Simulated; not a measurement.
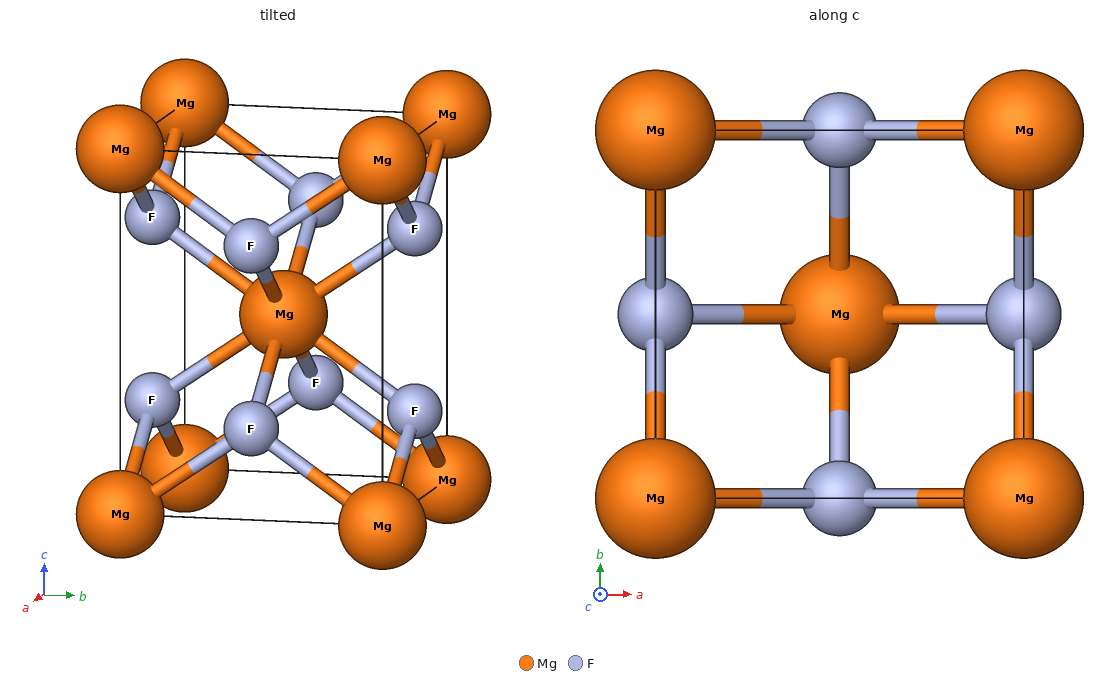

View slightly off an axis and along the c axis, drawn as a ball-and-stick model. The box is the conventional unit cell; atoms on or close to its faces, edges and corners are drawn wherever they repeat.

MgF2, space group I4/mmm (No. 139), a = 3.568 Å, b = 3.568 Å, c = 4.902 Å, α = 90.00°, β = 90.00°, γ = 90.00°. Origin of the cell: a structure type filled with these elements by a generator (whether the compound takes this form wasn't checked). The cell was then strained or its atoms displaced on purpose. A calculation with the program used it as input.

This one geometry was computed with an electronic-structure code (DFT, plane waves, PAW) at three levels of theory: r2SCAN, HSE06 and PBE. It was relaxed with r2SCAN and then strained.

Q: Which level gives the highest pressure at this volume, and what does that say about its equilibrium volume?

A: Highest: PBE (0.2 GPa), which points to the largest equilibrium volume. Lowest, with the smallest volume: r2SCAN (-4.8 GPa). Levels within 0.5 GPa of each other can't be told apart.

Q: How does the band gap change with the level of theory?

A: PBE: a gap of 6.03 eV, indirect; r2SCAN: a gap of 6.87 eV, indirect; HSE06: a gap of 8.22 eV, indirect.

Q: Collect the results in a table.

A:
| level | cutoff (eV) | k-mesh of the run's cell | gap (eV) | pressure (GPa) |
| --- | --- | --- | --- | --- |
| r2SCAN | 500 | 10×10×10 | 6.87 | -4.8 |
| HSE06 | 420 | 6×6×6 | 8.22 | -4.0 |
| PBE | 420 | 10×10×10 | 6.03 | 0.2 |

Gaps are taken on the k-mesh, the band path or extra points of each run.

Wall-clock times with 3 atoms in the input: PBE single point, 0.94 s; r2SCAN single point, 2.1 s; HSE06 single point, 14 s. They ran on 4 threads of Arm Neoverse V1. Launch command: `dft run input.yaml --threads 4 --pin off --max-ram 4608MiB --backend cpu --events-out ev --progress --plain --runs-dir out`. Each time covers all that its run computed. The hosts were shared with other jobs. The program was a development build.
